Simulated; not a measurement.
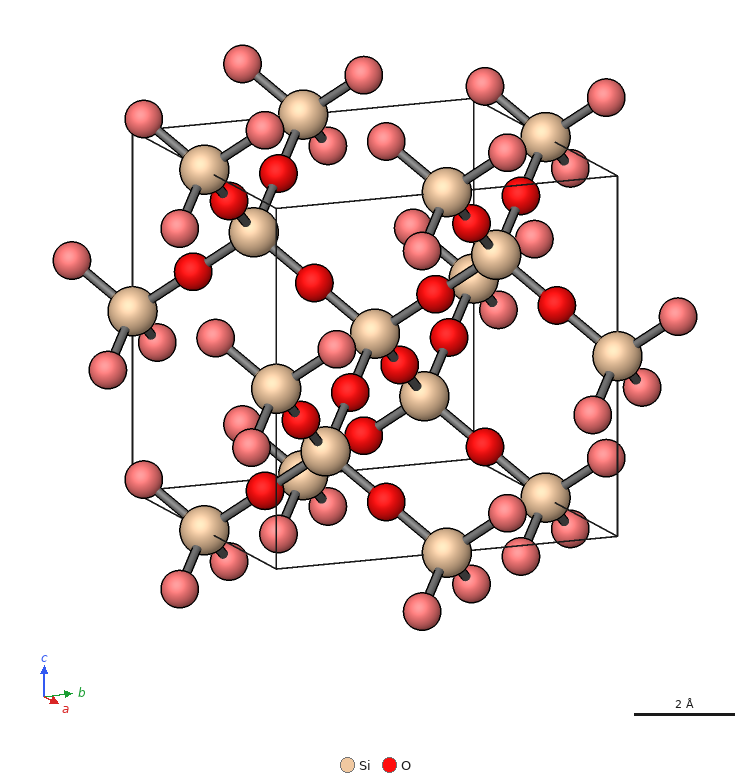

The structure as given in the input (ball-and-stick view of the cell 4 times as large as that of the calculation, set on its symmetry axes, seen slightly off an axis; neighbours outside the cell are drawn fainter).

## Single-point calculation, with input and output: SiO$_{2}$

- system: SiO$_{2}$ (Fd-3m, 6 atoms in the cell)
- method: DFT, PBE, plane waves, norm-conserving potentials, no spin polarisation

The structure was made by a generator, so it may or may not be a known phase.

## The program's output
```
Warning: basis.ecutwfc = 700 eV is below the records' recommended 1240 eV, and the density's cutoff is lower with it unless basis.ecutrho_ratio is high enough to keep the records' density cutoff: compare with a run at a higher cutoff
Engine: dft, aarch64-unknown-linux-gnu
Pseudopotentials: kind: nc
Pseudopotential: Si, nc, valence charge 4, recommended cutoff 489.804952 eV (normal), Si.nc.paw
Pseudopotential: O, nc, valence charge 6, recommended cutoff 1240 eV (normal), O.nc.paw
Functional definition: PBE
  parameter kappa = 0.804
  parameter beta = 0.06672455060314922
  exchange = pbe_x(kappa = kappa, mu = beta*pi^2/3)
  correlation = pbe_c(beta = beta)
Crystal: 6 atoms, lattice volume = 103.821 Å³
Basis set: ecut = 700 eV, 4381 PW (Γ), exchange–correlation on 96×96×96 points (8 copies of the dense FFT grid, shifted against one another)
Bands: 22, of which v1, the nominal top of the filled ones, is band 16 counted from 1 (15 counted from 0)
Symmetry: 1 space group operations
k-points: 112 of 216 (time reversal used)
Non-local potential: Si, projectors of the file, l = 0: 2, l = 1: 2, l = 2: 2
Non-local potential: O, projectors of the file, l = 0: 2, l = 1: 2, l = 2: 1
Initial density: superposition of atomic densities (chi_scale 0.1, normalization cell, long waves kept (reshape's long-wave potential 0.02 eV rms))
Initial wavefunctions: pseudopotential atomic-orbital guess
Functional: x = pbe(κ = 0.804, μ = 0.2195149727645171), c = pbe(β = 0.06672455060314922)
SCF iter   1: F=—  HF=-2088.677468 eV  |F-HF|=—  |Δ(HF+E_count)|=         —  Δρ=1.05e-1  dr2=9.61e0  ethr=3.10e-3  ⟨swp⟩=8.5  Hψ=15191  notcnv=0
preconditioner: auto → none  [insulator: Δε(μ)=6.880 eV  Ē_g=17.702 eV  σ=0.020 eV  W_gap=1.00  n_scr=14 (ndim 8)  ℏωp=20.6 eV  f_vac=0.228  D(μ)=0.00/eV (n_scr^D=0)  ε∞_Penn≈2.4]
SCF iter   2: F=—  HF=-2086.225493 eV  |F-HF|=—  |Δ(HF+E_count)|=    2.45e0  Δρ=5.43e-2  dr2=1.10e0  ethr=3.10e-3  ⟨swp⟩=4.6  Hψ=7908  notcnv=0  defer=151
SCF iter   3: F=—  HF=-2085.964604 eV  |F-HF|=—  |Δ(HF+E_count)|=   2.61e-1  Δρ=1.96e-2  dr2=1.44e-1  ethr=3.10e-3  ⟨swp⟩=2.3  Hψ=4447  notcnv=0  defer=39
automatic band count: iteration 3 solves 21 bands in place of 22: the levels show a gap, and the empty bands left out lie too high to hold charge; the band table lists the bands solved (type scf.n_extra_bands for more)
SCF iter   4: F=—  HF=-2085.957206 eV  |F-HF|=—  |Δ(HF+E_count)|=   7.40e-3  Δρ=2.61e-3  dr2=2.18e-3  ethr=4.51e-4  ⟨swp⟩=2.7  Hψ=5328  notcnv=0  defer=109
SCF iter   5: F=—  HF=-2085.957902 eV  |F-HF|=—  |Δ(HF+E_count)|=   6.97e-4  Δρ=4.24e-4  dr2=1.40e-4  ethr=6.80e-6  ⟨swp⟩=2.5  Hψ=4512  notcnv=0  defer=109
SCF iter   6: F=—  HF=-2085.957856 eV  |F-HF|=—  |Δ(HF+E_count)|=   4.62e-5  Δρ=9.97e-5  dr2=5.13e-6  ethr=4.36e-7  ⟨swp⟩=2.0  Hψ=3900  notcnv=0  defer=109
SCF iter   7: F=—  HF=-2085.957556 eV  |F-HF|=—  |Δ(HF+E_count)|=   3.00e-4  Δρ=4.54e-5  dr2=1.36e-6  ethr=1.60e-8  ⟨swp⟩=2.0  Hψ=3980  notcnv=0  defer=109
SCF iter   8: F=-2085.957556 eV  HF=-2085.957556 eV  |F-HF|=3.93e-8  |Δ(HF+E_count)|=   2.18e-7  Δρ=6.84e-6  dr2=5.24e-8  ethr=3.13e-10  ⟨swp⟩=11.3  Hψ=15379  notcnv=0
SCF 1 converged in 8 iterations: F = -2085.957556 eV  dr2 = 5.24e-8
```

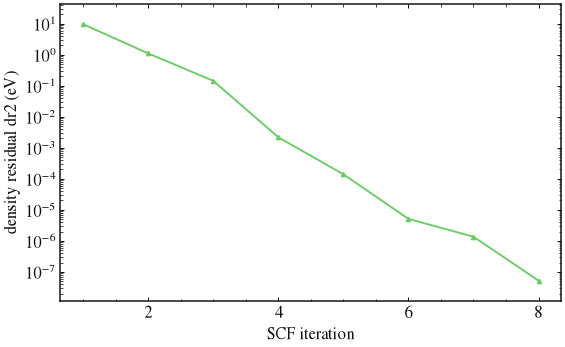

Convergence of the self-consistent field: density residual dr2 against the SCF iteration. The residual falls at every step.

```
SCF converged after 8 iterations
Free energy (F): -2085.957556 eV
Harris-Foulkes:  -2085.957556 eV  (|F-HF|=3.93e-8)
Internal energy: -2085.957556 eV  (E = F + TS)
E sigma→0 (E₀):  -2085.957556 eV
Fermi energy:    2.719787 eV
--- Per-component energies (eV) ---
  E_band       = -223.799796
  E_kinetic    = 1367.625508
  E_local      = -2679.813622  (includes V_loc(G=0)·N_el)
  E_nonlocal   = -276.958805
  E_hartree    = 992.287098
  E_xc         = -603.189628
  E_vxc        = -619.227750  (∫ρ·V_xc dr)
  E_ewald      = -885.908108
  E_smearing   = -0.000000  (= −TS)
  E_closure    = -0.000000  (closes the sum)
  Σ components = -2085.957556   (vs F -2085.957556, Δ=0.00e0)
--- Forces (eV/Å), atoms counted from 1 ---
  atom   1  Si    -0.00002610     0.00000284    -0.00003572
  atom   2  Si     0.00002654    -0.00000350     0.00003710
  atom   3  O     -0.00015364     0.00015354    -0.00015333
  atom   4  O     -0.00015191    -0.00015190     0.00015202
  atom   5  O      0.00015197     0.00015200     0.00015231
  atom   6  O      0.00015268    -0.00015282    -0.00015253
  max |Σ_I F_I| component: 4.56e-7 eV/Å
--- Stress (GPa, compression-positive) ---
        0.570874      -0.000306       0.000019
       -0.000306       0.570874      -0.000208
        0.000019      -0.000208       0.570874
  P = ⅓ Tr σ = 0.5709 GPa (5.709 kbar)
--- Band table (eV; the first three rows and the last of 112) ---
  k-point 0: bands = ["-19.5370", "-17.6120", "-17.6119", "-17.6118", "-9.9627", "-5.8302", "-5.8302", "-5.8301", "-2.3817", "-2.3817", "-1.9356", "-1.9356", "-1.9356", "0.1131", "0.1131", "0.1132", "5.3263", "8.5210", "8.6336", "8.6336", "8.6336"]
  k-point 1: bands = ["-19.4633", "-17.7452", "-17.6146", "-17.6145", "-9.7389", "-5.9537", "-5.7787", "-5.7786", "-2.3766", "-2.3766", "-2.1885", "-1.9092", "-1.9092", "-0.1292", "-0.1292", "0.1045", "5.7016", "8.5270", "8.9484", "8.9598", "8.9598"]
  k-point 2: bands = ["-19.2785", "-18.0440", "-17.6189", "-17.6188", "-9.2005", "-6.2612", "-5.6561", "-5.6560", "-2.7132", "-2.3051", "-2.3050", "-1.8922", "-1.8922", "-0.5929", "-0.5928", "0.1007", "6.5953", "8.3774", "9.1788", "9.7129", "9.7129"]
  k-point 111: bands = ["-19.1467", "-18.2294", "-17.6213", "-17.6212", "-8.8739", "-6.5003", "-5.5927", "-5.5926", "-2.9410", "-2.2533", "-2.2533", "-1.8574", "-1.8574", "-0.8631", "-0.8630", "0.1109", "7.4048", "8.1415", "8.5804", "10.2187", "10.2187"]
```

This output came from the following input.

## Input file
```yaml
crystal:
  lattice:
    - [0.0, 3.7303636344, 3.7303636344]
    - [3.7303636344, 0.0, 3.7303636344]
    - [3.7303636344, 3.7303636344, 0.0]
  atoms:
    - { symbol: Si, position: [0.75, 0.75, 0.75] }
    - { symbol: Si, position: [0.5, 0.5, 0.5] }
    - { symbol: O, position: [0.625, 0.125, 0.625] }
    - { symbol: O, position: [0.625, 0.625, 0.125] }
    - { symbol: O, position: [0.625, 0.625, 0.625] }
    - { symbol: O, position: [0.125, 0.625, 0.625] }
  symmetry: { detect: false }
basis:
  ecutwfc: "700 eV"
kpoints:
  mp_grid: { grid: [6, 6, 6] }
hamiltonian:
  xc: pbe
  pseudopotentials: { kind: nc }
scf:
  occupations: { method: gaussian, width: 0.02 }
output:
  forces: true
  eigenvalues: true
  stress: true
```

Command:
```bash
dft run input.yaml --threads 1 --pin off --max-ram 2048MiB --backend cpu --events-out ev --progress --plain --runs-dir out
```

## Summary

| quantity | value |
| --- | --- |
| outcome | converged |
| space group (tolerance 0.01 Å) | Fd-3m (227) |
| electrons treated | 32 |
| free energy | −2085.9576 eV |
| Fermi energy | 2.720 eV |
| gap on the k-point mesh | 5.21 eV |
| pressure | 0.57 GPa |
| largest force (length of the vector) | under 0.001 eV/Å |
| hardware | 1 thread of Arm Neoverse V2, 24 GiB of memory available, shared host |
| wall time | 43 s |
| peak memory | 0.53 GiB |

## Notes

Settings chosen away from the usual ones: hamiltonian.pseudopotentials set to {"kind": "nc"}; basis.ecutwfc set to 700 eV (from 420); crystal.symmetry set to {"detect": false}. These settings are looser than, or depart from, a standard set-up, so the numbers are not reference values for this system. The program warns: the cutoff is below the recommended one.
